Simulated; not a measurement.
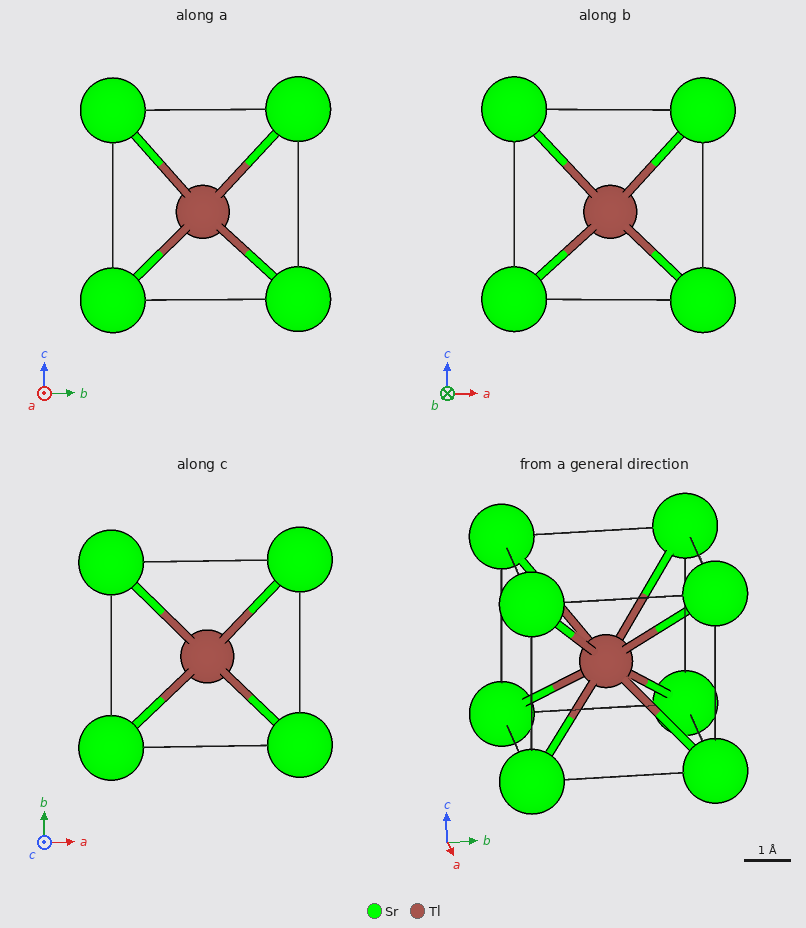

The image is a ball-and-stick drawing of a crystal, viewed along the a axis, along the b axis, along the c axis and from a general direction. The wireframe shows the unit cell.

The cell is given by a = 4.15 Å, b = 4.07 Å, c = 4.18 Å, α = 89.63°, β = 90.30°, γ = 89.11°.

Formula?

SrTl. The cell holds 1 Sr, 1 Tl, counting shared atoms by their share.

To which atoms is each Tl bonded?

Each Tl has eight Sr in a distorted cubic arrangement at about 3.4 to 3.7 Å.

What is the topology of the bonding, in broad terms?

The bonds build a three-dimensional framework.

What pseudo-symmetry does the cell have?

It is a distorted form of a primitive cubic structure, space group Pm-3m (No. 221) within 0.45 Å: caesium chloride (CsCl, B2) type.

It goes back to a structure type known for this compound. The cell was then strained or its atoms displaced on purpose. The program was used for an electronic-structure calculation on it.

Cost: the PBE single point behind this (2 atoms in its input) took 16 s of wall time on 2 threads of Arm Neoverse V1, with a peak memory of 0.57 GiB. The host was shared with other jobs. The program was a development build.
